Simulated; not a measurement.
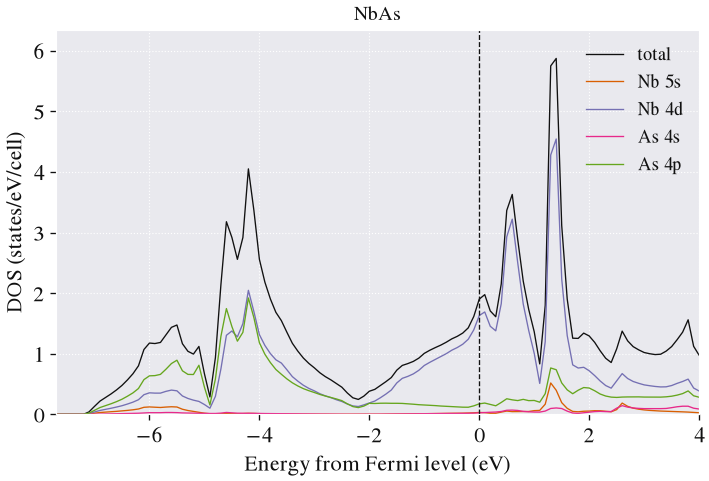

Describe the figure.

Density of states of NbAs, space group Fm-3m (No. 225), 2 atoms in the cell, rocksalt type. DFT PBEsol, scalar-relativistic, plane waves, PAW, no spin polarisation, 10×10×10 k mesh, Gaussian smearing of 0.05 eV. Energies are counted from the Fermi level. The partial curves are projected on Löwdin-orthogonalised atomic shells.

It is a metal. The density of states at the Fermi level is about 1.7 per eV and cell (mean within 0.25 eV), or 0.86 per atom. By projected weight, the states within 0.3 eV of the Fermi level are Nb 4d (90 %). The tallest peak in the window is at 1.4 eV; by projected weight it is Nb 4d (75 %) and As 4p (15 %).

The structure was built from a prototype or by substitution, so it need not be a known phase.

The PBEsol single point behind this (2 atoms in its input) took 4.4 s on 4 threads (processor not recorded). The program was a development build.
